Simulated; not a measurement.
Ti35O72Sr: several calculations on one system

**1. Relaxation**

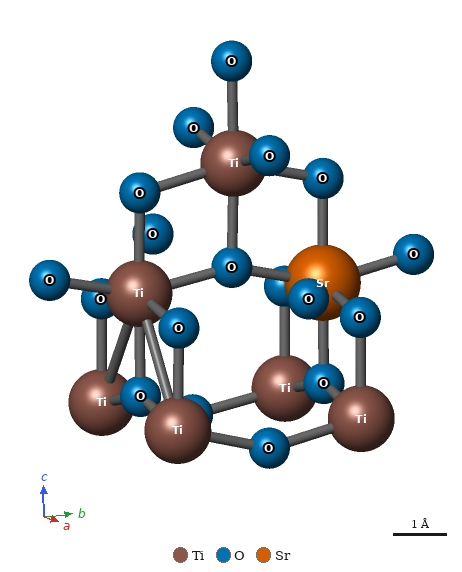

Starting structure of a defect cell of composition Ti₃₅O₇₂Sr (cell charge −1). A ball-and-stick model of the atoms within 4.2 Å of the atom that moves most (axes of the cell of the calculation (origin shifted)), seen slightly off an axis.

All numbers below come from DFT, PBEsol, PAW, plane waves.

Settings: plane-wave cutoff 420 eV; k-point mesh 1 × 1 × 1; mesh shifted by (0.25, 0.25, 0.25); collinear spin; atoms relaxed in a fixed cell; force threshold 0.03 eV/Å; at most 80 steps.

```xyz
108
Lattice="11.3113 0.0000 0.0000 0.0000 11.3113 0.0000 0.0000 0.0000 9.5484" Properties=species:S:1:pos:R:3 pbc="T T T"
Ti    0.0109   11.3078    0.0080
Ti   11.2904    3.7519    9.5307
Ti    0.0240    7.5506    9.5218
Ti    3.7567    0.0051    0.0103
Ti    3.7349    3.7444    9.5295
Ti    3.8005    7.5323    0.0002
Ti    7.5552    0.0268    0.0195
Ti    7.5205    3.7903    0.0006
Ti    7.5429    7.5053    9.5448
Ti    0.0052    1.8638    2.3677
Ti   11.2962    5.6494    2.4199
Ti   11.3065    9.4070    2.3820
Ti    3.7575    1.9028    2.3839
Ti    3.7805    5.6841    2.4059
Ti    3.7740    9.4196    2.3997
Ti    7.5114    1.8703    2.4344
Ti    7.5370    5.6553    2.4142
Ti    7.4954    9.4176    2.4101
Ti    1.8614   11.2537    7.1418
Ti    1.8722    3.7478    7.2039
Ti    1.8447    7.5812    7.1327
Ti    5.6793    0.0299    7.1602
Ti    5.6597    3.8189    7.1720
Ti    5.6544    7.5600    7.1893
Ti    9.4453   11.3062    7.1680
Ti    9.3959    3.7629    7.1331
Ti    9.4593    7.5457    7.1734
Ti    1.8858    1.9236    4.7803
Ti    1.8863    5.6514    4.7692
Ti    1.9051    9.4283    4.7720
Ti    5.6086    1.8791    4.7813
Ti    5.6293    9.4271    4.7678
Ti    9.4384    1.8681    4.7757
Ti    9.4091    5.6410    4.7600
Ti    9.4151    9.4288    4.7762
O     0.0042    0.0146    1.9568
O     0.0111    3.7520    1.9643
O    11.2778    7.5642    1.9992
O     3.7701    0.0256    1.9982
O     3.7567    3.7820    2.0189
O     3.7698    7.5513    1.9837
O     7.5127    0.0397    2.0014
O     7.5534    3.7451    1.9737
O     7.5364    7.5330    1.9899
O    11.3092    1.8613    4.3537
O    11.3082    5.6528    4.3840
O     0.0086    9.4268    4.3841
O     3.7799    1.8842    4.3899
O     3.7615    5.6815    4.3746
O     3.7538    9.4003    4.3723
O     7.5323    1.8816    4.4135
O     7.5294    5.6390    4.3675
O     7.5210    9.4489    4.3804
O     0.0305    1.9212    0.3998
O    11.2838    5.6519    0.4062
O    11.3033    9.4419    0.4000
O     3.7783    1.8874    0.3996
O     3.7593    5.6636    0.4215
O     3.7819    9.4780    0.3782
O     7.5450    1.8557    0.3938
O     7.5334    5.6662    0.3903
O     7.4959    9.4617    0.4080
O     0.0265    0.0137    7.5662
O    11.2953    3.7524    7.5835
O     0.0059    7.5496    7.5721
O     3.7350   11.3012    7.5495
O     3.7952    3.7861    7.5705
O     3.7747    7.5362    7.6233
O     7.4909    0.0078    7.5619
O     7.5663    3.7443    7.6227
O     7.5600    7.5747    7.5986
O     1.8432    1.8845    2.7758
O     1.8693    5.6630    2.7998
O     1.9106    9.4308    2.7825
O     5.6745    1.8840    2.8034
O     5.6904    5.6729    2.8004
O     5.6407    9.4222    2.8147
O     9.4543    1.9071    2.8339
O     9.4249    5.6698    2.7517
O     9.3899    9.4461    2.7895
O     1.9102    0.0033    9.1711
O     1.8795    3.7523    9.1556
O     1.8836    7.5660    9.1026
O     5.6499   11.3105    9.1652
O     5.6655    3.7730    9.1472
O     5.6485    7.5413    9.1677
O     9.4082    0.0020    9.1751
O     9.4281    3.7868    9.1445
O     9.4217    7.5629    9.1755
O     1.8830    0.0074    5.1843
O     1.9073    3.7514    5.2191
O     1.8862    7.5384    5.1741
O     5.6688    0.0060    5.1682
O     5.6661    3.7771    5.1656
O     5.6298    7.5531    5.1572
O     9.3999    0.0352    5.1605
O     9.4012    3.7668    5.1460
O     9.4340    7.5331    5.1824
O     1.8789    1.8631    6.7439
O     1.9071    5.6625    6.7643
O     1.8842    9.4167    6.7473
O     5.6707    1.8698    6.7324
O     5.6127    5.6869    6.7455
O     5.6604    9.4524    6.7428
O     9.4088    1.8754    6.7692
O     9.4359    5.6726    6.7375
O     9.4120    9.4293    6.7396
Sr    5.6684    5.6536    4.7456
```

Q: Where does the relaxation end?

A: Over 18 geometry steps the energy falls by 7.226 eV per cell of the calculation. Largest force component: 8.4 eV/Å at the start, 0.025 eV/Å at the end. The atom that moves furthest is O94 (0.83 Å along [0 −1 1]). By element the largest moves are O 0.83 Å, Sr 0.44 Å, Ti 0.36 Å. The cell doesn't change. Some distances before and after: Ti31–O102 1.952 → 2.749 Å, Ti23–Ti31 3.079 → 3.578 Å, O76–Sr108 1.945 → 2.386 Å, O95–Sr108 1.944 → 2.381 Å. Near contacts open, among them: Ti31–O102 (1.95 → 2.75 Å). Bond angles that change, for instance: Ti23–O94–Ti31 102.6° → 143.9°, Ti31–O94–Sr108 155.9° → 121.7°, O49–Sr108–O52 157.5° → 133.4°. The run took 26 s on 1 × NVIDIA GB200 with 8 threads of Arm Neoverse-V2, peak memory 2.2 GiB.

The end point in the same view:

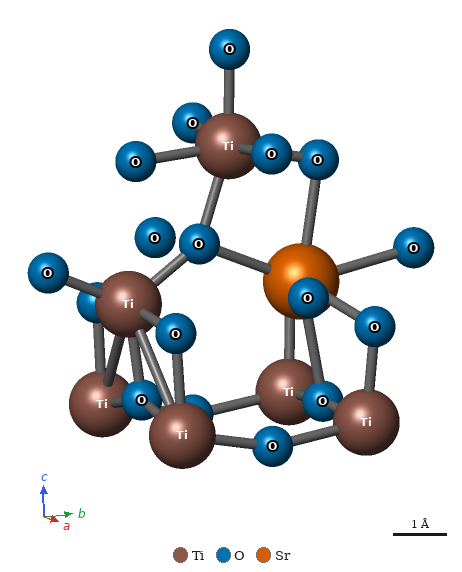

Limits of the set-up: the cell is charged, on a uniform background, and energies carry no finite-size correction.

**2. Relaxation**

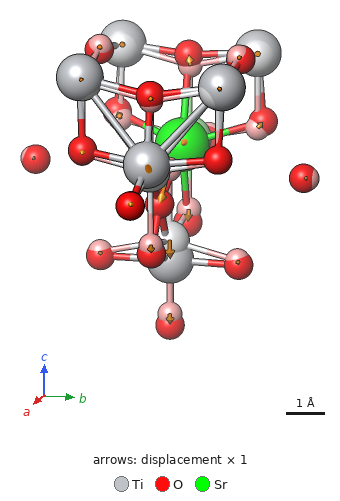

This is a relaxation of a defect cell of composition Ti35O72Sr. The starting structure is drawn faded, the final one solid; orange arrows show the displacements, at their true length.

A ball-and-stick model of the atoms within 4.2 Å of the atom that moves most (axes of the cell of the calculation (origin shifted)), seen slightly off an axis.

Method: DFT, PBEsol, PAW, plane waves. Set-up: plane-wave cutoff 420 eV; k-point mesh 1 × 1 × 1; mesh shifted by (0.25, 0.25, 0.25); no spin polarisation; atoms relaxed in a fixed cell; force threshold 0.03 eV/Å; at most 80 steps.

### Which element moves most?

Oxygen: up to 1.19 Å, against 0.66 Å for strontium.

### What happened in the run?

The largest move is that of an O atom, 1.19 Å along [1 0 −1]. Largest moves by element: O 1.19 Å, Sr 0.66 Å, Ti 0.55 Å. The lattice vectors keep their values. Among the contacts that change: O–O 2.491 → 1.448 Å, Ti–Ti 3.001 → 3.948 Å, O–Sr 1.943 → 2.531 Å, O–Ti 2.009 → 2.585 Å. Among the angles between lasting bonds that change: Ti–O–Ti 101.6° → 166.2°, Ti–O–Sr 156.7° → 106.3°, O–Sr–O 103.1° → 133.0°. Over 27 geometry steps the energy falls by 7.890 eV per cell of the calculation. The largest force component goes from 6.9 to 0.022 eV/Å.

**3. Defect**

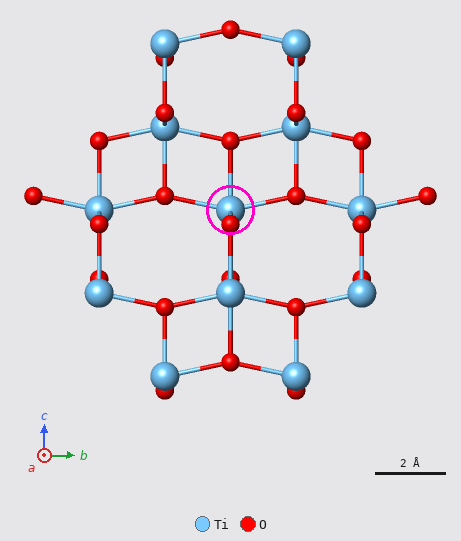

Perfect TiO$_{2}$. The picture is a ball-and-stick view of the atoms within 6.0 Å of one point, in a slice 5.0 Å thick across the line of sight, seen along the a axis.

Method: DFT, PBEsol, PAW, plane waves. Set-up: plane-wave cutoff 420 eV; k-point mesh 1 × 1 × 1; mesh shifted by (0.25, 0.25, 0.25); no spin polarisation. Fermi-Dirac smearing of 0.01 eV. The axes drawn are those of the host's conventional cell.

A titanium atom is replaced by strontium at the ringed place, in charge state 0. The supercell has 108 sites, and the atoms are relaxed at the host's cell.

> How do the neighbours respond?

In the host the Ti atom has 6 O at 1.93 to 1.98 Å; the Sr atom ends with 6 O at 2.24 to 2.53 Å. Of the host's atoms, an oxygen atom moves furthest from its site, by 1.21 Å. The Sr atom itself moves about 0.70 Å from where it was put, the exact value depending on how a shift of the host is counted.

The relaxed defect, seen from the same direction:

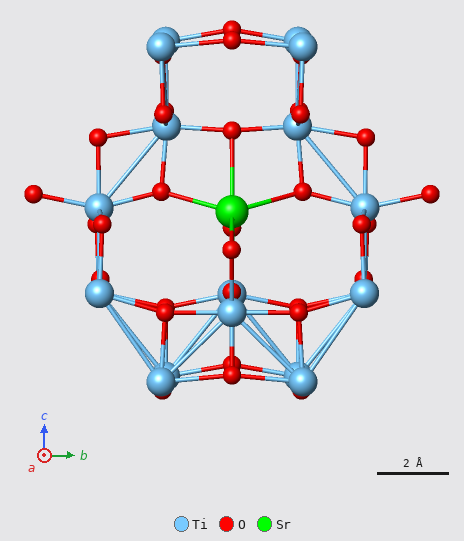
